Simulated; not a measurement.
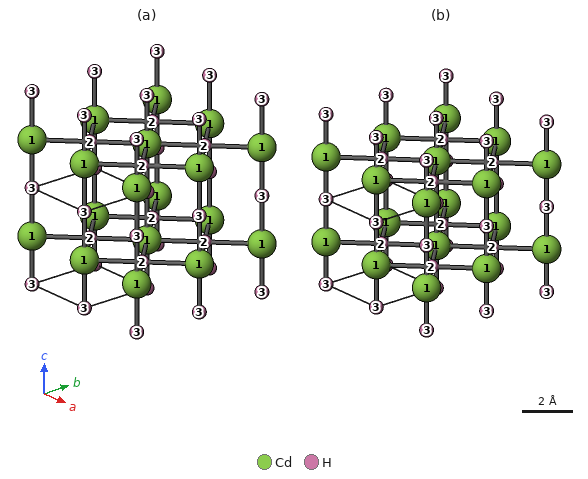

The structure of crystalline CdH$_{2}$ (a generated structure, set up in P4/mmm) (coarse preliminary run) before (left) and after (right) a relaxation, at one scale.

Style: ball-and-stick. Shown: the cell of the calculation, repeated 2 × 2 × 2 with one cell outlined, from a free direction.

Level of theory: DFT PBE, scalar-relativistic, plane waves, PAW.

Input
```yaml
crystal:
  lattice:
    - [3.29550016, 0.0, 0.0]
    - [0.0, 3.29550016, 0.0]
    - [0.0, 0.0, 4.21289187]
  atoms:
    - { symbol: Cd, position: [0.0, 0.0, 0.5] }
    - { symbol: H, position: [0.5, 0.5, 0.5] }
    - { symbol: H, position: [0.0, 0.0, 0.0] }
basis:
  ecutwfc: 420
kpoints:
  mp_grid: { grid: [6, 6, 4] }
hamiltonian:
  xc: pbe
scf:
  occupations: { method: gaussian, width: 0.1 }
  lower_state_search: "off"
output:
  forces: true
  stress: true
  eigenvalues: true
relax:
  adjacent_minimum: "off"
  f_tol: 0.04
  max_steps: 70
  cell: { stress_tol: 0.4 }
```

Command:
```bash
dft run input.yaml --threads 1 --pin off --max-ram 2048MiB --backend cpu --events-out ev --progress --plain --runs-dir out
```

### What changed between the two?

The atoms keep their places relative to the cell (all moves are under 0.005 Å). The volume changes by −18.8 %, with a = b 3.296 → 3.163 Å (−4.0 %), c 4.213 → 3.712 Å (−11.9 %). Among the contacts that change: Cd1–H3 2.106 → 1.856 Å, Cd1–H2 2.330 → 2.237 Å. The space group stays P4/mmm (No. 123). Over 4 accepted moves (5 points after the start) the energy falls by 113 meV per atom. All forces vanish by symmetry, so only the cell relaxes. Pressure: −7.55 GPa at the start and −0.08 GPa at the end. The SCF was repeated once at an unchanged geometry on a basis and grid sized afresh for the cell, which shifted the energy by 1.4 meV per atom at most.

Limits of the set-up: the k-point mesh may be coarse for a cell with partly filled bands.

Timing: the PBE cell relaxation behind this (3 atoms in its input) took 6.3 s of wall time on one thread of Arm Neoverse V2, with a peak memory of 0.29 GiB. The host was shared with other jobs. The program was a development build.
